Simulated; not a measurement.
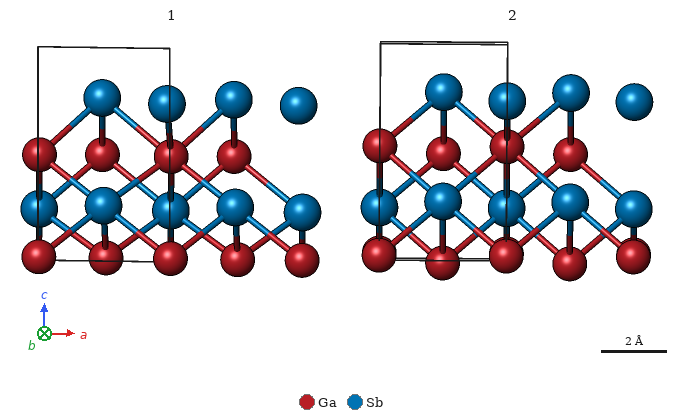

Two geometries of solid GaSb (built on the rocksalt type), drawn at one scale. One is the start of a relaxation, the other its converged end. A ball-and-stick model of the cell of the calculation, reduced to other axes, repeated 2 × 1 × 1 with one cell outlined, seen along the b axis. Lengths and directions refer to the drawn axes.

These are results of an electronic-structure code, DFT, PBEsol, plane waves, PAW, not measurements. Settings: plane-wave cutoff 420 eV; k-point mesh 6 × 6 × 6; occupations fermi dirac; smearing width 0.05 eV; no spin polarisation; cell and atoms relaxed; force threshold 0.01 eV/Å; at most 120 steps.

### Which one is relaxed?

Structure 2 is the relaxed one. Case: shaken. The largest move relative to the cell is that of a Ga atom, 0.22 Å along [−2 −1 −3]. Largest moves by element: Ga 0.22 Å, Sb 0.16 Å. The drawn cell changes as follows: a 4.061 → 3.923 Å (−3.4 %), b 6.888 → 7.023 Å (+2.0 %), c 6.951 → 7.031 Å (+1.2 %), α 108.7° → 107.7°, β 90.7° → 90.0°; the volume changes by +0.2 %. Near-neighbour distances that change, for instance: Ga–Sb 2.641 → 2.855 Å, Ga–Sb 3.012 → 2.839 Å, Ga–Sb 2.772 → 2.867 Å, Ga–Sb 2.928 → 2.839 Å. Bond angles that change, for instance: Ga–Sb–Ga 177.8° → 167.8°, Sb–Ga–Sb 94.4° → 85.5°, Ga–Sb–Ga 94.6° → 85.7°. Within 0.06 Å the space group is P1 at the start and Pmmn at the end; at a tighter tolerance it can be lower. Over 9 accepted moves (11 points after the start) the energy falls by 24.9 meV per atom. The largest force component goes from 0.72 to 0.0037 eV/Å. The pressure goes from 0.89 to −0.01 GPa. The line search rejected the trial step at point 4 of the run, counted from 0. At 1 point the geometry stayed and the basis and grid were re-selected for the new cell (energy shift of less than 0.05 meV per atom at most each time).

The PBEsol relaxation behind this (8 atoms in its input) took 11 min on 2 threads of Intel Xeon Platinum 8259CL (Skylake/Cascade Lake), with a peak memory of 1.4 GiB. Launch command: `dft run input.yaml --threads 2 --pin off --max-ram 2211MiB --backend cpu --events-out ev --progress --plain --runs-dir out`. The host was shared, so the time is rough. The program was a development build.
